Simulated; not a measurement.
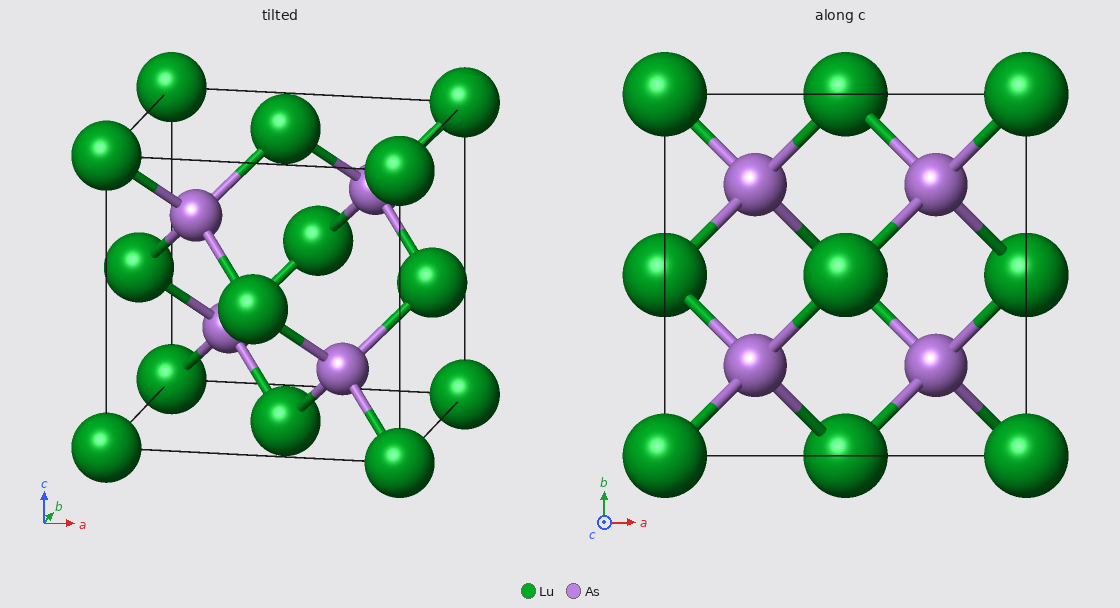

Shown here is a ball-and-stick view of the crystal, taken slightly off an axis and along the c axis. Atoms at the boundary of the conventional unit cell (the box) are drawn once for each face, edge or corner they touch.

LuAs, zinc blende (sphalerite type), space group F-43m (No. 216), a = 6.046 Å, b = 6.046 Å, c = 6.046 Å, α = 90.00°, β = 90.00°, γ = 90.00°. The cell started as a structure type filled with these elements by a generator (whether the compound takes this form wasn't checked). The cell was then strained or its atoms displaced on purpose. It went into a calculation with the program.

This one geometry was computed with an electronic-structure code (DFT, plane waves, PAW) at three levels of theory: HSE06, r2SCAN and PBE. It was relaxed with r2SCAN and then strained.

Q: How does the band gap change with the level of theory?

A: PBE: a gap of 1.44 eV, direct; r2SCAN: a gap of 1.79 eV, direct; HSE06: a gap of 2.16 eV, direct.

Q: Collect the results in a table.

A:
| level | cutoff (eV) | k-mesh of the run's cell | gap (eV) | pressure (GPa) |
| --- | --- | --- | --- | --- |
| HSE06 | 420 | 6×6×6 | 2.16 | 10.6 |
| r2SCAN | 500 | 8×8×8 | 1.79 | 9.3 |
| PBE | 420 | 8×8×8 | 1.44 | 10.1 |

Gaps are taken on the k-mesh, the band path or extra points of each run.

Wall times with 2 atoms in the input: PBE single point, 3.4 s; r2SCAN single point, 8.1 s; HSE06 single point, 1.8 min. They ran on 4 threads (processor not recorded). Launch command: `dft run input.yaml --threads 4 --pin off --max-ram 3686MiB --backend cpu --events-out ev --progress --plain --runs-dir out`. This isn't a like-for-like benchmark. The program was a development build.
